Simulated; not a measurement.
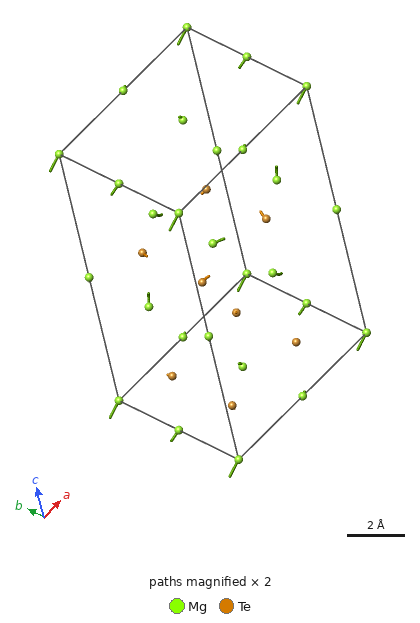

Molecular dynamics of a 16-atom cell of MgTe (built on the zincblende type), 30 fs long. Dots mark each atom's position at evenly spaced times, in the colour of its element; spheres stand at the starting positions. The excursions are magnified 2 times. Seen slightly off an axis in the reduced simulation cell.

Method: DFT, PBEsol, plane waves, PAW. Settings: plane-wave cutoff 420 eV; k-point mesh 2 × 2 × 2; Fermi-Dirac smearing 0.086 eV; Nosé-Hoover thermostat (NVT); set temperature 1000 K; time step 1.5 fs.

The input:
```yaml
crystal:
  lattice:
    - [0.0, 6.4662230871, 6.4662230871]
    - [6.4662230871, 0.0, 6.4662230871]
    - [6.4662230871, 6.4662230871, 0.0]
  atoms:
    - { symbol: Mg, position: [0.0, 0.0, 0.0] }
    - { symbol: Te, position: [0.125, 0.125, 0.125] }
    - { symbol: Mg, position: [0.0, 0.0, 0.5] }
    - { symbol: Te, position: [0.125, 0.125, 0.625] }
    - { symbol: Mg, position: [0.0, 0.5, 0.0] }
    - { symbol: Te, position: [0.125, 0.625, 0.125] }
    - { symbol: Mg, position: [0.0, 0.5, 0.5] }
    - { symbol: Te, position: [0.125, 0.625, 0.625] }
    - { symbol: Mg, position: [0.5, 0.0, 0.0] }
    - { symbol: Te, position: [0.625, 0.125, 0.125] }
    - { symbol: Mg, position: [0.5, 0.0, 0.5] }
    - { symbol: Te, position: [0.625, 0.125, 0.625] }
    - { symbol: Mg, position: [0.5, 0.5, 0.0] }
    - { symbol: Te, position: [0.625, 0.625, 0.125] }
    - { symbol: Mg, position: [0.5, 0.5, 0.5] }
    - { symbol: Te, position: [0.625, 0.625, 0.625] }
kpoints:
  mp_grid: { grid: [2, 2, 2] }
hamiltonian:
  xc: pbesol
scf:
  occupations: { method: fermi_dirac, width: 0.086 }
md:
  ensemble: nvt_nose_hoover
  temperature: 1000
  timestep: 1.5
  n_steps: 20
  initial_velocities: maxwell_boltzmann
  seed: 7921
```

Command:
```bash
dft run input.yaml --threads 4 --pin off --max-ram 3686MiB --backend cpu --events-out ev --progress --plain --runs-dir out
```

### How do the atoms move?

In the second half of the run the atoms are, in the root-mean-square, this far from where they began (common drift taken out): Mg 0.18 Å, Te 0.09 Å. The run lasts only 30 fs, too short to tell vibration from diffusion. The mean temperature in the second half is 570 K (standard deviation 106 K). That is still far from the set 1000 K: the thermostat hasn't settled it within this run. The temperature is still falling (867 K in the second quarter, 471 K in the last), so the run isn't equilibrated. The potential energy still changes at the end, so equilibrium isn't shown. The potential energy in the second half lies on average 52.7 meV per atom above the first frame. The conserved quantity stays between −0.0005 and 0.083 meV per atom of its start. A straight-line fit has a slope that amounts to +0.099 meV per atom over 30 fs (0.1 % of the mean kinetic energy), its mean offset in the second half is under 0.1 %, and the ripple about the line is under 0.1 % of the kinetic energy's fluctuation. With a drift under 2 % and a ripple under 7 %, the integration is accurate.

Timing: the PBEsol dynamics run behind this (16 atoms in its input) took 3.2 min (wall time) on 4 threads of Arm Neoverse N1, with a peak memory of 1.9 GiB. The host was shared with other jobs. The program was a development build.
